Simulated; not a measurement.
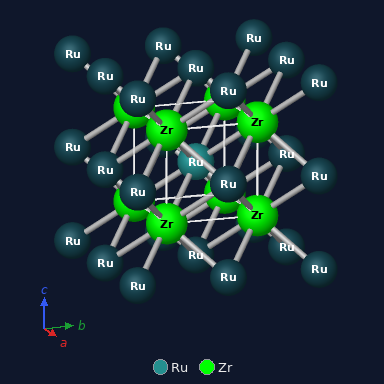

Ball-and-stick model, viewed slightly off an axis. Thin lines show the simulation cell, with boundary atoms drawn in all their periodic places. Every bond is drawn to its end, so some atoms lie outside the box, in fainter colours.

```xyz
2
Lattice="3.1314 0.0000 0.0000 0.0000 3.1314 0.0000 0.0000 0.0000 3.1314" Properties=species:S:1:pos:R:3 pbc="T T T"
Ru    1.5657    1.5657    1.5657
Zr    0.0000    0.0000    0.0000
```

Setup: unnamed code, DFT, PAW plane waves, PBEsol, spin-orbit; 420 eV cutoff, an 11×11×11 k-point grid, Fermi-Dirac smearing of 0.11 eV, no moments seeded, so the run stays non-magnetic, spinor wavefunctions. The pressure of the cell is 23 GPa.

What are the atomic charges by Bader's partition?

Zr +1.33 e; Ru -1.33 e.

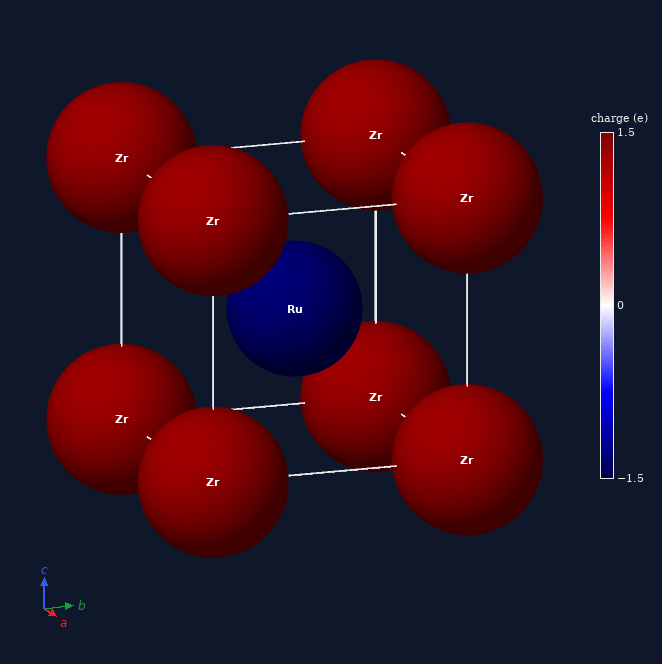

The atoms coloured by those charges.

About the cell: it is a generated cell, made by putting these elements into a known structure type (the compound may or may not exist in this form), and it is unrelaxed. It went into a calculation with the program.

At this level of theory the cell isn't at rest (compressed, at 23 GPa), so its distances can differ from those at equilibrium, the more so the softer the solid.

Run time: the run behind this (2 atoms in its input) took 17 s (wall time) on 2 threads of Arm Neoverse V2, with a peak memory of 0.51 GiB. Launch command: `dft run input.yaml --threads 2 --pin off --max-ram 5120MiB --backend cpu --events-out ev --progress --plain --runs-dir out`. The host was shared with other jobs. The program was a development build.
